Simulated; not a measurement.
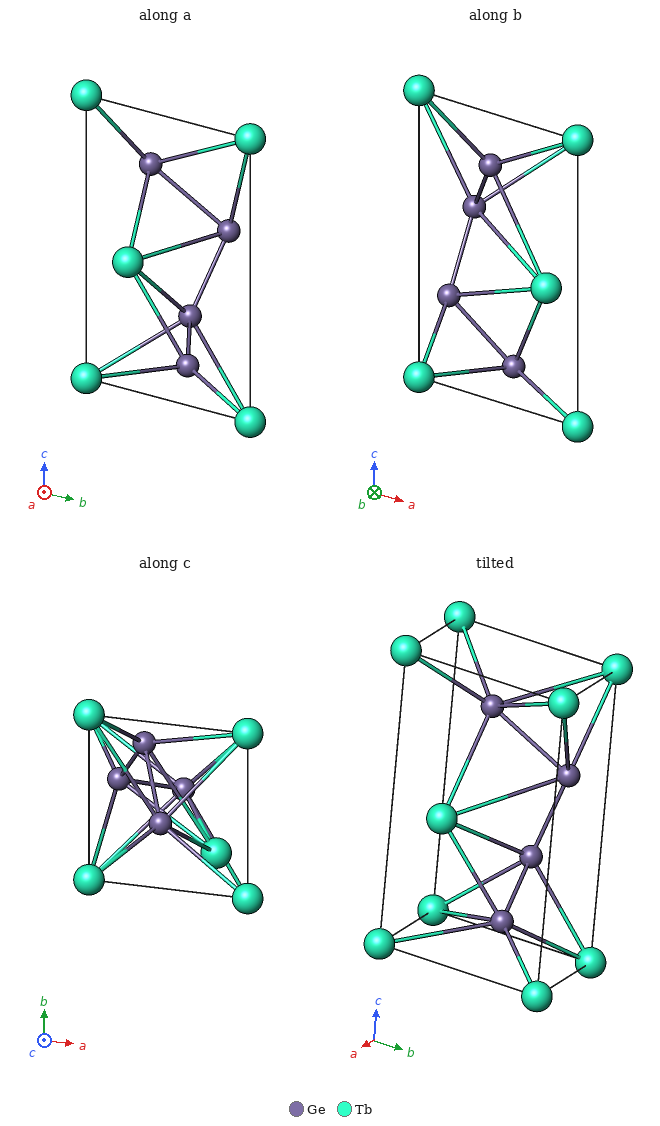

Structure drawing (ball-and-stick), viewed along the a axis, along the b axis, along the c axis and slightly off an axis. The lines enclose the unit cell; boundary atoms appear with their images.

Lattice parameters: a = 4.2110 Å, b = 4.2957 Å, c = 7.4637 Å, α = 103.601°, β = 106.266°, γ = 92.524°.

**Write down what is shown as a CIF in P1 with every atom of the cell, with free fractional coordinates to two decimals.**

```cif
data_structure
_symmetry_space_group_name_H-M 'P 1'
_symmetry_Int_Tables_number 1
_cell_length_a 4.2110
_cell_length_b 4.2957
_cell_length_c 7.4637
_cell_angle_alpha 103.601
_cell_angle_beta 106.266
_cell_angle_gamma 92.524
_cell_volume 125.09
loop_
_atom_site_label
_atom_site_type_symbol
_atom_site_fract_x
_atom_site_fract_y
_atom_site_fract_z
_atom_site_occupancy
Ge1 Ge 0.45 0.39 0.82 1
Ge2 Ge 0.19 0.63 0.32 1
Ge3 Ge 0.35 0.87 0.65 1
Ge4 Ge 0.60 0.62 0.14 1
Tb1 Tb 0.00 0.00 0.00 1
Tb2 Tb 0.80 0.25 0.45 1
```

The model is a generated cell, made by substituting some atoms of a known structure, with the atoms shaken; its atoms and cell weren't optimised. A calculation with the program used it as input.

At this level of theory the cell isn't at rest (compressed, at 9 GPa), so its distances can differ from those at equilibrium, the more so the softer the solid.

Run time: the run behind this (6 atoms in its input) took 17 min on one thread (processor not recorded). The program was a development build.
